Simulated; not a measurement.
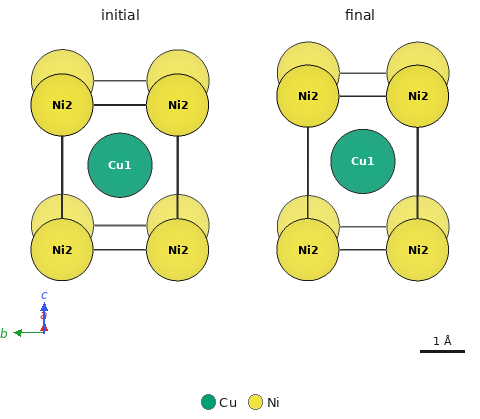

The structure of solid CuNi (a generated structure, set up in P4/mmm) (coarse preliminary run) before (left) and after (right) a relaxation, at one scale.

A spheres-only model of the cell of the calculation, seen from a free direction.

These are results of DFT PBE, scalar-relativistic, plane waves, PAW, not measurements. Set-up: plane-wave cutoff 420 eV; k-point mesh 6 × 6 × 6; occupations gaussian; smearing width 0.1 eV; collinear spin; cell and atoms relaxed; force threshold 0.04 eV/Å; at most 70 steps.

### Describe what moved and what it gained.

The atoms keep their places relative to the cell (all moves are under 0.005 Å). The volume changes by −4.4 %, with a = b 2.645 → 2.511 Å (−5.1 %), c 3.388 → 3.595 Å (+6.1 %). Near-neighbour distances that change, for instance: Ni2–Ni2 2.645 → 2.511 Å, Cu1–Cu1 2.645 → 2.511 Å. The space group stays P4/mmm (No. 123). The energy falls by 27.9 meV per atom in 4 accepted moves (5 points after the start). All forces vanish by symmetry, so only the cell relaxes. The pressure goes from −6.37 to −0.11 GPa. The SCF was repeated once at an unchanged geometry on a basis and grid sized afresh for the cell, which shifted the energy by 0.4 meV per atom at most. Cost: 63 s on 1 thread of AMD EPYC (Zen 3) (shared host), peak memory 0.35 GiB.

Limits of the set-up: the k-point mesh is coarse for a cell with partly filled bands.
